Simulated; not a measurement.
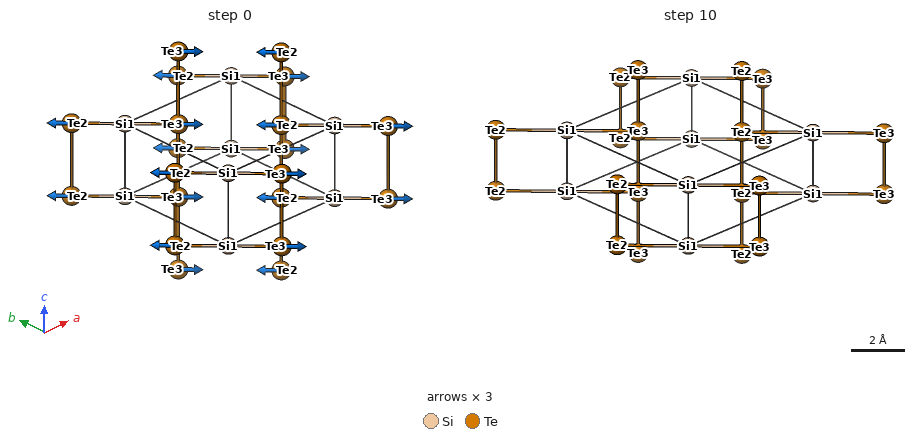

The structure of a crystal of SiTe₂ (a generated structure, set up in Cmmm) (coarse preliminary run) before (left) and after (right) a relaxation, at one scale. The blue arrows give the displacements (the part carried along by the change of the cell is left out), 3 times their true length.

Style: ball-and-stick. Shown: the cell of the calculation, from a free direction.

Method: DFT PBE, scalar-relativistic, plane waves, PAW. Set-up: plane-wave cutoff 420 eV; k-point mesh 4 × 4 × 6; occupations gaussian; smearing width 0.1 eV; no spin polarisation; cell and atoms relaxed; force threshold 0.04 eV/Å; at most 70 steps.

Q: Describe what moved and what it gained.

A: The energy falls by 3.379 eV per cell of the calculation in 8 accepted moves (10 points after the start). Largest force component: 7.6 eV/Å at the start, 0.0033 eV/Å at the end. Pressure: 25.84 GPa at the start and −0.13 GPa at the end. The SCF was repeated twice at an unchanged geometry on a basis and grid sized afresh for the cell, which shifted the energy by 5.7 meV per cell of the calculation at most. The largest moves relative to the cell, 0.32 Å, are those of Te2 and Te3. Te3 goes along [1 −1 0]. Si stays in place. The volume changes by +8.2 %, with a = b 5.278 → 6.031 Å (+14.3 %), c 3.317 → 2.782 Å (−16.1 %), γ 99.1° → 102.8°. Some distances before and after: Si1–Te2 2.045 → 2.724 Å, Te2–Te2 3.317 → 2.782 Å, Si1–Si1 3.317 → 2.782 Å, Te2–Te3 3.426 → 3.836 Å. The space group stays Cmmm (No. 65). Cost: 63 s on 1 thread of Intel(R) Xeon(R) Platinum 8259CL CPU @ 2.50GHz (Skylake/Cascade Lake), with other jobs on the host, peak memory 0.59 GiB.
